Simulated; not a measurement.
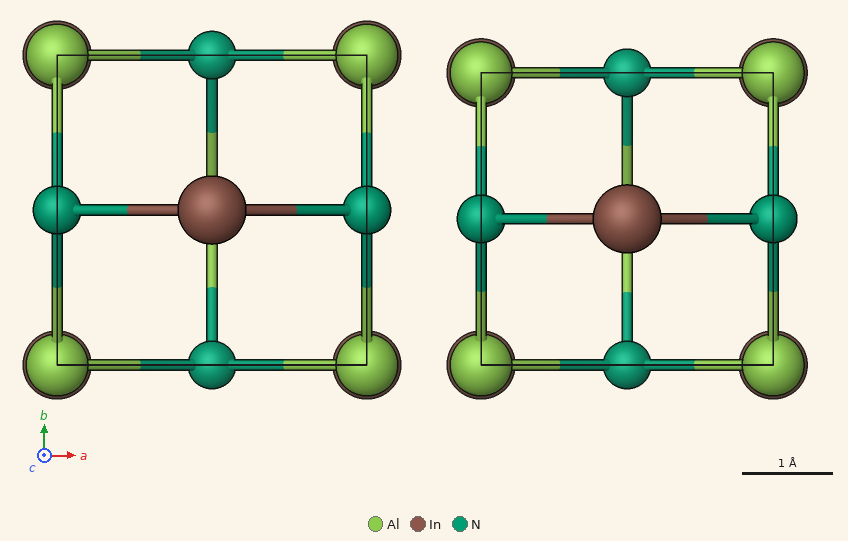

Two geometries of solid Al2InN3 (a generated structure, set up in I-4m2) (coarse preliminary run), drawn at one scale. One is the start of a relaxation, the other its converged end. The picture is a ball-and-stick view of the conventional cell (2 times the calculation's cell), seen along the c axis. Lengths and directions refer to the drawn axes.

The calculation used DFT PBE, scalar-relativistic, plane waves, PAW. Settings: plane-wave cutoff 420 eV; k-point mesh 8 × 8 × 8; occupations gaussian; smearing width 0.1 eV; no spin polarisation; cell and atoms relaxed; force threshold 0.04 eV/Å; at most 70 steps.

Which one is relaxed?

Answer. The right one is the relaxed one. Over 4 accepted moves (5 points after the start) the energy falls by 1.785 eV per cell of the calculation. The largest force component goes from 3 to 0.0077 eV/Å. Pressure: −16.81 GPa at the start and −0.34 GPa at the end. The SCF was repeated once at an unchanged geometry on a basis and grid sized afresh for the cell, which shifted the energy by 15.6 meV per cell of the calculation at most. The largest moves relative to the cell, 0.25 Å, are those of N atoms. Largest moves by element: N 0.25 Å, Al 0.11 Å. In stays in place. Cell: a = b 3.456 → 3.259 Å (−5.7 %), c 14.665 → 13.881 Å (−5.3 %). Volume −15.9 %. Some distances before and after: Al–N 2.117 → 1.922 Å, In–N 2.117 → 2.154 Å. Among the angles between lasting bonds that change: N–In–N 109.5° → 98.3°, In–N–In 109.5° → 98.3°, Al–N–Al 109.5° → 116.0°. The space group stays I-4m2 (No. 119). Cost: 2.5 min on 1 thread of Intel(R) Xeon(R) Processor @ 2.50GHz (Skylake/Cascade Lake) (shared host), peak memory 0.42 GiB.
